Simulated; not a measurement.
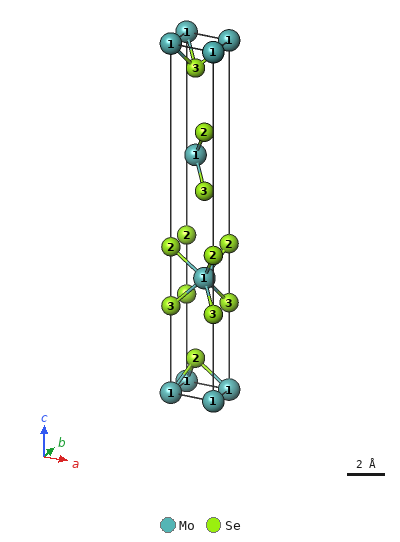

Figure 1. The input geometry (ball-and-stick view of the cell 3 times as large as that of the calculation, set on its symmetry axes, seen slightly off an axis; atoms are numbered from 1 in the order of the input). Near neighbours in the crystal (not all of them lie inside the picture): Mo has 6 Se at 2.53 Å; Se has 3 Mo at 2.53 Å.

Band-structure calculation of MoSe$_{2}$ (part 1 of 2)

System: MoSe$_{2}$ (R3m, 3 atoms in the cell).
Method: DFT, PBE0, plane waves, PAW, no spin polarisation.

The structure was built on a prototype by a generator. The geometry comes from this level: r2scan-rvv10. Figures and captions count atoms from 1; the log counts them from 0 in places.

## Input file
```yaml
crystal:
  lattice:
    - [1.6541560068, 0.9550274158, 6.5331238567]
    - [-1.6541560068, 0.9550274158, 6.5331238567]
    - [0.0, -1.9100548316, 6.5331238567]
  atoms:
    - { symbol: Mo, position: [-2.18108e-05, -2.18108e-05, -2.18108e-05] }
    - { symbol: Se, position: [0.4178292493, 0.4178292493, 0.4178292493] }
    - { symbol: Se, position: [0.2488592282, 0.2488592282, 0.2488592282] }
kpoints:
  mp_grid: { grid: [6, 6, 6] }
  band_path:
    path:
      - [0.0, 0.0, 0.0]
      - [-0.5, -0.5, -0.5]
      - [-0.5, -0.1809128535, -0.8190871465]
      - [-0.1809128535, 0.1809128535, -0.5]
      - [0.0, 0.0, -0.5]
      - [0.0, 0.3404564267, -0.3404564267]
      - [-0.3404564267, 0.0, -0.6595435733]
      - [-0.5, 0.0, -0.5]
      - [0.0, 0.1875, -0.1875]
      - [-0.1628215681, 0.1628215681, -0.5]
    npoints: 1
hamiltonian:
  xc: pbe0
scf:
  occupations: { method: fixed }
  n_extra_bands: 4
output:
  forces: true
  stress: true
  eigenvalues: true
```

Run as:
```bash
dft run input.yaml --threads 2 --pin off --max-ram 2211MiB --backend cpu --events-out ev --progress --plain --runs-dir out
```

## Output
```
Warning: output.stress: scf.convergence.dr2_threshold = 1e-7 eV (the SCF's general default) is looser than the 3e-10 eV advised for a printed stress (1e-10 eV for each atom of the cell: 3). What an SCF threshold leaves in a stress goes as its square root, and in the free energy as the threshold itself, and one threshold admits the most on a small cell: of the crystals measured, under no hybrid functional and no lock of the moments, on runs that ended without the residual-converged pass, on stresses that held no estimate of that error, the worst erred by over 100 MPa in a component at 1e-7 eV an atom and by under 5 at 1e-10. Set scf.convergence.dr2_threshold to 3e-10 eV or tighter. The threshold is an SCF's pass mark: one that does not reach it within its budget of iterations ends unconverged, or closes short of it on a stop that the run arms, and scf.convergence.dr2_threshold's page says what that costs each kind of run
Warning: output.stress: scf.exx.energy_threshold = 1e-6 eV is looser than the 3e-8 eV advised for a stress under a hybrid functional (1e-8 eV for each atom of the cell: 3). Every SCF of the exchange loop can meet its threshold on dr2 while the loop round them stops early: no threshold on dr2 bounds what that leaves in the stress. Set scf.exx.energy_threshold to 3e-8 eV or tighter. The threshold is the loop's pass mark: a loop that does not reach it within its budget of cycles ends unconverged, and scf.exx.energy_threshold's page has the law
basis.fft_grid_basis auto: the FFT boxes are laid along the combinations [[1, 0, -1], [0, 1, -1], [0, 0, 1]] of the cell's own vectors, 3.308, 3.308 and 6.807 Å long. The dense box has 24×24×48 points. Along the cell's own vectors, as sized, it would have 48×48×48, 4.00 times as many. Of the 6 symmetry operations that the crystal satisfies within crystal.symmetry.tolerance (time reversal apart; of a slab, those that keep its plane) the dense box along the cell's own vectors carries 6, and the one as laid loses 4 of those. basis.fft_grid_basis: typed keeps the cell's own vectors: state it where this run's energies or levels are differenced outside the engine with another run's, or held beside a run that keeps those vectors.
scf.n_extra_bands = 4 over 23 filled bands (N_el = 46.0): the run solves 27 bands
Engine: dft, x86_64-unknown-linux-gnu
Pseudopotentials: kind: paw
Pseudopotential: Mo, paw, valence charge 14, recommended cutoff 420 eV (normal), Mo.paw
Pseudopotential: Se, paw, valence charge 16, recommended cutoff 420 eV (normal), Se.paw
Functional definition: PBE0
  parameter a = 0.25
  parameter kappa = 0.804
  parameter beta = 0.06672455060314922
  exchange = (1 - a)*pbe_x(kappa = kappa, mu = beta*pi^2/3) + a*exact_x
  correlation = pbe_c(beta = beta)
davidson cushion auto → on  (no smearing: the cushion is to keep the highest requested band from converging to the state above it; pin scf.eigensolver.cushion to override)
Crystal: 3 atoms, lattice volume = 61.925 Å³
Basis set: ecut = 420 eV, 1239 PW (Γ), FFT grids on a1−a3, a2−a3, a3, exchange–correlation on 48×48×96 points (8 copies of the dense FFT grid, shifted against one another)
Bands: 27, of which v1, the nominal top of the filled ones, is band 23 counted from 1 (22 counted from 0)
Symmetry: 6 space group operations
Space group: R3m (ITA 160), of the structure as read, at distance tolerance 4.0e-5 Å
k-points: 32 of 216 (time reversal used)
Non-local potential: Mo, projectors of the file, l = 0: 3, l = 1: 2, l = 2: 2, l = 3: 1
Non-local potential: Se, projectors of the file, l = 0: 2, l = 1: 2, l = 2: 3, l = 3: 1
PAW form: soft (Blöchl's): semilocal exchange-correlation on the pseudo side does not see the compensation charge
PAW frozen core: Mo, regenerated for the run's functional, and the local potential with it (the file was generated under x = pbe(κ = 0.804, μ = 0.2195149727645171), c = pbe(β = 0.06672455060314922))
PAW frozen core: Se, regenerated for the run's functional, and the local potential with it (the file was generated under x = pbe(κ = 0.804, μ = 0.2195149727645171), c = pbe(β = 0.06672455060314922))
PAW one-centre angular grid: Mo, 590 points (default); XC on 64 Gauss nodes
PAW one-centre angular grid: Se, 590 points (default); XC on 64 Gauss nodes
Initial density: superposition of atomic densities (neutral atoms: chi_scale 0, normalization atom), corrected by the library's trained network
Initial wavefunctions: pseudopotential atomic-orbital guess
Functional: x = pbe(κ = 0.804, μ = 0.2195149727645171), c = pbe(β = 0.06672455060314922), warm-up for x = 0.75 pbe(κ = 0.804, μ = 0.2195149727645171) + 0.25 exact, c = pbe(β = 0.06672455060314922)
SCF iter   1: F=—  HF=-15896.186929 eV  |F-HF|=—  |Δ(HF+E_count)|=         —  Δρ=4.98e-3  dr2=6.18e-3  ethr=1.77e-3  ⟨swp⟩=5.0  Hψ=3410  notcnv=0
preconditioner: auto → none  [insulator: Δε(μ)=0.943 eV  Ē_g=7.759 eV  n_scr=22 (ndim 8)  ℏωp=20.0 eV  f_vac=0.056]
SCF iter   2: F=—  HF=-15896.193669 eV  |F-HF|=—  |Δ(HF+E_count)|=   6.74e-3  Δρ=3.88e-3  dr2=2.01e-2  ethr=1.34e-5  ⟨swp⟩=3.6  Hψ=2419  notcnv=0
SCF iter   3: F=—  HF=-15896.192790 eV  |F-HF|=—  |Δ(HF+E_count)|=   8.79e-4  Δρ=2.68e-3  dr2=7.69e-3  ethr=1.34e-5  ⟨swp⟩=3.9  Hψ=2270  notcnv=0
SCF iter   4: F=—  HF=-15896.192907 eV  |F-HF|=—  |Δ(HF+E_count)|=   1.17e-4  Δρ=1.18e-3  dr2=1.27e-3  ethr=1.34e-5  ⟨swp⟩=2.1  Hψ=1922  notcnv=0
iter 5 solved again at ethr=1.33e-7 eV; its pass at ethr=2.76e-6 eV (dr2=6.11e-5 eV) is discarded
SCF iter   5: F=-15896.192952 eV  HF=-15896.192969 eV  |F-HF|=1.71e-5  |Δ(HF+E_count)|=   6.22e-5  Δρ=3.34e-4  dr2=5.99e-5  ethr=1.33e-7  ⟨swp⟩=2.2  Hψ=3936  notcnv=0
SCF 1 stopped early in 5 iterations: F = -15896.192952 eV  dr2 = 5.99e-5
  greatest PAW one-centre occupation: 1.000 electrons in one spin orbital (limit 2), on the Se atom at site 1 (counted from 0), in its partial waves of l = 2
Initial density: handed on by an earlier stage of this run
Initial wavefunctions: those handed on with the density
Functional: x = 0.75 pbe(κ = 0.804, μ = 0.2195149727645171) + 0.25 exact, c = pbe(β = 0.06672455060314922)
Frozen-core exchange: fock
SCF iter   1: F=—  HF=-15900.633573 eV  |F-HF|=—  |Δ(HF+E_count)|=         —  Δρ=1.22e-2  dr2=2.14e-1  ethr=1.30e-6  ⟨swp⟩=6.1  Hψ=3949  notcnv=0
preconditioner: auto → none  [insulator: Δε(μ)=2.045 eV  Ē_g=9.879 eV  n_scr=22 (ndim 8)  ℏωp=20.0 eV  f_vac=0.058]
SCF iter   2: F=—  HF=-15900.696807 eV  |F-HF|=—  |Δ(HF+E_count)|=   6.32e-2  Δρ=1.82e-2  dr2=6.88e-1  ethr=1.30e-6  ⟨swp⟩=5.0  Hψ=3801  notcnv=0  recentre
SCF iter   3: F=—  HF=-15900.592363 eV  |F-HF|=—  |Δ(HF+E_count)|=   1.04e-1  Δρ=3.83e-3  dr2=1.47e-2  ethr=1.30e-6  ⟨swp⟩=5.0  Hψ=3738  notcnv=0
SCF iter   4: F=—  HF=-15900.603263 eV  |F-HF|=—  |Δ(HF+E_count)|=   1.09e-2  Δρ=2.04e-3  dr2=3.78e-3  ethr=1.30e-6  ⟨swp⟩=3.9  Hψ=2838  notcnv=0
SCF iter   5: F=—  HF=-15900.602477 eV  |F-HF|=—  |Δ(HF+E_count)|=   7.86e-4  Δρ=5.92e-4  dr2=2.68e-4  ethr=1.30e-6  ⟨swp⟩=3.0  Hψ=2399  notcnv=0
SCF iter   6: F=—  HF=-15900.603235 eV  |F-HF|=—  |Δ(HF+E_count)|=   7.58e-4  Δρ=5.81e-4  dr2=6.10e-4  ethr=1.94e-7  ⟨swp⟩=4.0  Hψ=2559  notcnv=0
SCF iter   7: F=—  HF=-15900.603136 eV  |F-HF|=—  |Δ(HF+E_count)|=   9.94e-5  Δρ=7.15e-5  dr2=1.52e-5  ethr=1.94e-7  ⟨swp⟩=3.0  Hψ=2284  notcnv=0
SCF iter   8: F=-15900.603147 eV  HF=-15900.603149 eV  |F-HF|=1.68e-6  |Δ(HF+E_count)|=   1.31e-5  Δρ=6.79e-5  dr2=3.52e-6  ethr=2.57e-8  ⟨swp⟩=3.2  Hψ=2250  notcnv=0
SCF 2 stopped early in 8 iterations: F = -15900.603147 eV  dr2 = 3.52e-6
  Residual-converged pass: ⟨swp⟩=3.9  Hψ=2943  notcnv=0  max |occ|·‖R‖ = 6.5e-6 eV (tolerance 6.7e-6 eV)  dr2=3.51e-6  dr2_onsite=1.05e-7  max |Δocc| = 0.0e0
hybrid outer 1: dexx = +1.724e-2 eV, tail = 1.44e-4 eV
Frozen-core exchange: fock
SCF iter   1: F=—  HF=-15900.603510 eV  |F-HF|=—  |Δ(HF+E_count)|=         —  Δρ=6.51e-5  dr2=2.79e-6  ethr=1.56e-6  ⟨swp⟩=2.0  Hψ=1920  notcnv=0
preconditioner: auto → none  [insulator: Δε(μ)=2.121 eV  Ē_g=9.768 eV  n_scr=22 (ndim 8)  ℏωp=20.0 eV  f_vac=0.060]
SCF iter   2: F=—  HF=-15900.603512 eV  |F-HF|=—  |Δ(HF+E_count)|=   2.00e-6  Δρ=2.89e-5  dr2=5.75e-7  ethr=5.41e-9  ⟨swp⟩=4.0  Hψ=3164  notcnv=0
SCF iter   3: F=—  HF=-15900.603513 eV  |F-HF|=—  |Δ(HF+E_count)|=   6.44e-7  Δρ=1.87e-5  dr2=1.32e-7  ethr=7.45e-10  ⟨swp⟩=3.2  Hψ=2687  notcnv=0
SCF iter   4: F=—  HF=-15900.603513 eV  |F-HF|=—  |Δ(HF+E_count)|=   1.81e-8  Δρ=9.29e-6  dr2=4.85e-8  ethr=2.70e-10  ⟨swp⟩=3.0  Hψ=1998  notcnv=0
SCF iter   5: F=—  HF=-15900.603513 eV  |F-HF|=—  |Δ(HF+E_count)|=   2.52e-9  Δρ=2.63e-6  dr2=1.31e-8  ethr=1.03e-10  ⟨swp⟩=3.2  Hψ=2123  notcnv=0
SCF iter   6: F=—  HF=-15900.603513 eV  |F-HF|=—  |Δ(HF+E_count)|=  8.62e-10  Δρ=1.87e-6  dr2=6.91e-9  ethr=2.39e-11  ⟨swp⟩=3.1  Hψ=2010  notcnv=0
SCF iter   7: F=-15900.603513 eV  HF=-15900.603513 eV  |F-HF|=4.91e-11  |Δ(HF+E_count)|=  7.11e-10  Δρ=2.03e-7  dr2=1.34e-10  ethr=1.49e-11  ⟨swp⟩=3.0  Hψ=2009  notcnv=0
SCF 3 converged in 7 iterations: F = -15900.603513 eV  dr2 = 1.34e-10
  Residual-converged pass: ⟨swp⟩=3.1  Hψ=2503  notcnv=0  max |occ|·‖R‖ = 5.1e-7 eV (tolerance 5.4e-7 eV)  dr2=1.34e-10  dr2_onsite=7.05e-12  max |Δocc| = 0.0e0
hybrid outer 2: dexx = +1.148e-6 eV, tail = 6.15e-8 eV, Δε = 2.55e-3 eV (about 1.09e-4 eV left of the loop's levels), ΔF = 1.18e-2 eV/Å (tail 2.34e-3)
Frozen-core exchange: fock
SCF iter   1: F=—  HF=-15900.603513 eV  |F-HF|=—  |Δ(HF+E_count)|=         —  Δρ=2.16e-6  dr2=1.35e-9  ethr=6.68e-10  ⟨swp⟩=2.2  Hψ=1926  notcnv=0
SCF iter   2: F=-15900.603513 eV  HF=-15900.603513 eV  |F-HF|=7.09e-10  |Δ(HF+E_count)|=   1.51e-9  Δρ=1.48e-6  dr2=9.97e-10  ethr=2.64e-12  ⟨swp⟩=4.0  Hψ=3266  notcnv=0
SCF 4 converged in 2 iterations: F = -15900.603513 eV  dr2 = 9.97e-10
  Residual-converged pass: ⟨swp⟩=2.0  Hψ=1422  notcnv=0  max |occ|·‖R‖ = 7.8e-7 eV (tolerance 8.1e-7 eV)  dr2=9.98e-10  dr2_onsite=1.04e-10  max |Δocc| = 0.0e0
```

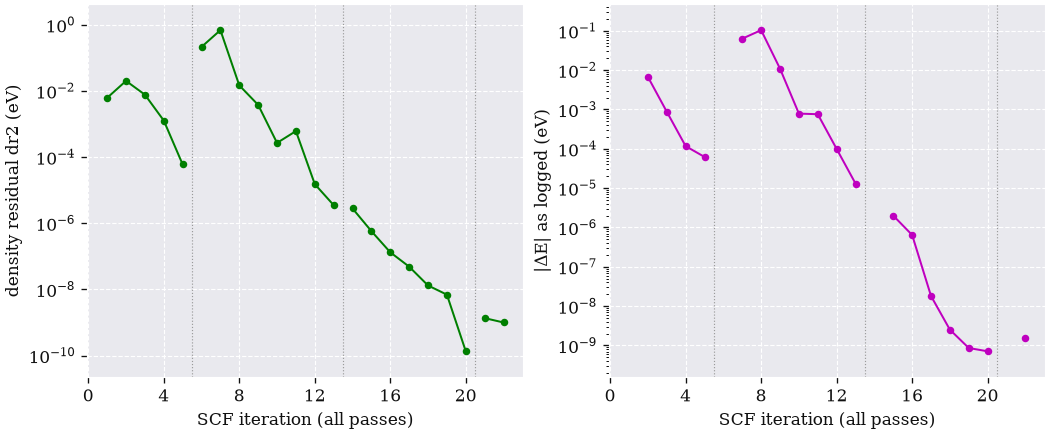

Figure 2. Convergence of the self-consistent field: density residual dr2 and size of the energy change against the SCF iteration. The run starts with a semilocal functional; after that each stretch between dotted lines is one SCF of the hybrid functional between two exact rebuilds of the exchange operator by the outer loop. Early passes are stopped at a loose threshold. The passes take 5, 8, 7 and 2 iterations.

Timing: the PBE0 single point behind this (3 atoms in its input) needed 3.4 min of wall time on 2 threads of Intel Xeon Platinum 8375C (Ice Lake). The host was shared, and the program was a development build.
